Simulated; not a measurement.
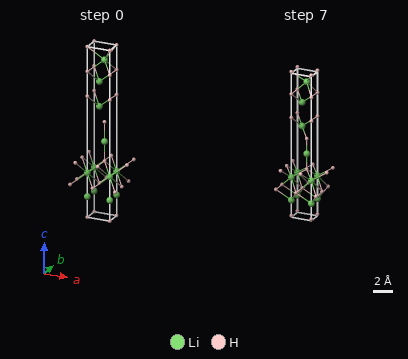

The structure of crystalline LiH (a generated structure, set up in P3m1) (coarse preliminary run) before (left) and after (right) a relaxation, at one scale.

Style: ball-and-stick. Shown: the cell of the calculation, slightly off an axis.

These are results of an electronic-structure code, DFT PBE, scalar-relativistic, plane waves, PAW, not measurements.

Input file:
```yaml
crystal:
  lattice:
    - [3.24106361, 0.0, 0.0]
    - [-1.62053181, 2.80684342, 0.0]
    - [0.0, 0.0, 18.37664274]
  atoms:
    - { symbol: Li, position: [0.0, 0.0, 0.12140411] }
    - { symbol: Li, position: [0.0, 0.0, 0.26028694] }
    - { symbol: Li, position: [0.66666667, 0.33333333, 0.4482075] }
    - { symbol: Li, position: [0.33333333, 0.66666667, 0.63612805] }
    - { symbol: Li, position: [0.33333333, 0.66666667, 0.78167683] }
    - { symbol: Li, position: [0.66666667, 0.33333333, 0.92722561] }
    - { symbol: H, position: [0.0, 0.0, 0.0] }
    - { symbol: H, position: [0.33333333, 0.66666667, 0.18751255] }
    - { symbol: H, position: [0.66666667, 0.33333333, 0.33306133] }
    - { symbol: H, position: [0.66666667, 0.33333333, 0.56335366] }
    - { symbol: H, position: [0.0, 0.0, 0.70890244] }
    - { symbol: H, position: [0.0, 0.0, 0.85445122] }
basis:
  ecutwfc: 420
kpoints:
  mp_grid: { grid: [6, 6, 1] }
hamiltonian:
  xc: pbe
scf:
  occupations: { method: gaussian, width: 0.1 }
  lower_state_search: "off"
output:
  forces: true
  stress: true
  eigenvalues: true
relax:
  adjacent_minimum: "off"
  f_tol: 0.04
  max_steps: 70
  cell: { stress_tol: 0.4 }
```

Run as
```bash
dft run input.yaml --threads 1 --pin off --max-ram 2560MiB --backend cpu --events-out ev --progress --plain --runs-dir out
```

Question: What changed between the two?

Answer: After 6 accepted moves (7 points after the start) the energy has fallen by 175 meV per atom. Largest force component: 0.92 eV/Å at the start, 0.036 eV/Å at the end. The pressure goes from −6.06 to −0.07 GPa. The SCF was repeated once at an unchanged geometry on a basis and grid sized afresh for the cell, which shifted the energy by 0.8 meV per atom at most. Li6 moves most relative to the cell: 0.29 Å along +c. Largest moves by element: Li 0.29 Å, H 0.28 Å. Cell: a = b 3.241 → 2.895 Å (−10.7 %), c 18.377 → 15.511 Å (−15.6 %). Volume −32.6 %. Among the contacts that change: Li1–H7 2.231 → 1.685 Å, Li3–H10 2.116 → 1.620 Å, Li3–H9 2.116 → 1.683 Å, Li2–H9 2.300 → 1.909 Å. New near contacts form, among them: Li1–H7 (2.23 → 1.69 Å). The space group stays P3m1 (No. 156).

The PBE cell relaxation behind this (12 atoms in its input) took 40 s (wall time) on one thread of Intel Xeon at 2.5 GHz (Skylake/Cascade Lake), with a peak memory of 0.36 GiB. The host was shared, and the program was a development build.
